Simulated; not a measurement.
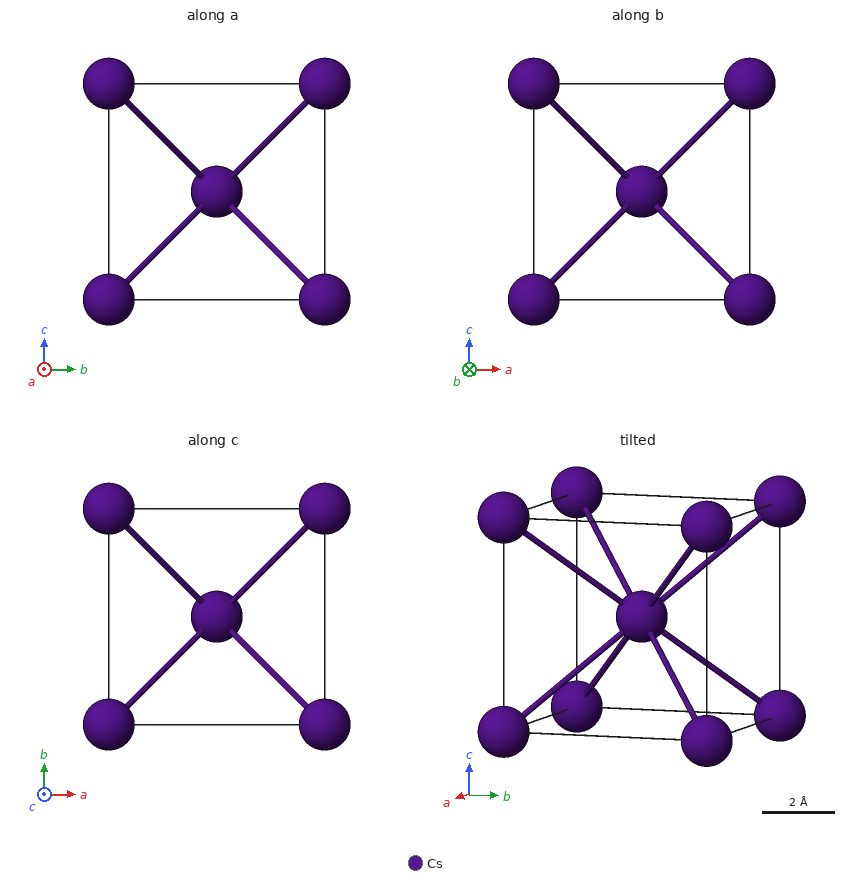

A ball-and-stick rendering, viewed along the a axis, along the b axis, along the c axis and slightly off an axis. Atoms at the boundary of the conventional unit cell (the box) are drawn once for each face, edge or corner they touch.

Lattice parameters: a = 6.0419 Å, b = 6.0419 Å, c = 6.0419 Å, α = 90.000°, β = 90.000°, γ = 90.000°.

### Give the structure in the form of a CIF with its space group and independent sites.

```cif
data_structure
_symmetry_space_group_name_H-M 'I m -3 m'
_symmetry_Int_Tables_number 229
_cell_length_a 6.0419
_cell_length_b 6.0419
_cell_length_c 6.0419
_cell_angle_alpha 90.000
_cell_angle_beta 90.000
_cell_angle_gamma 90.000
_cell_volume 220.56
loop_
_atom_site_label
_atom_site_type_symbol
_atom_site_symmetry_multiplicity
_atom_site_Wyckoff_symbol
_atom_site_fract_x
_atom_site_fract_y
_atom_site_fract_z
_atom_site_occupancy
Cs1 Cs 2 a 0.0000 0.0000 0.0000 1
```

The initial geometry was the standard structure of this element. The cell was then set to another volume. It was run through an electronic-structure code as a DFT input.

Timing: the PBEsol single point behind this took 0.63 s on 8 threads of Intel Xeon Platinum 8259CL (Skylake/Cascade Lake), with a peak memory of 0.45 GiB. Launch command: `dft run input.yaml --threads 8 --pin off --max-ram 15360MiB --backend cpu --events-out ev --progress --plain --runs-dir out`. The host was shared, and the program was a development build.
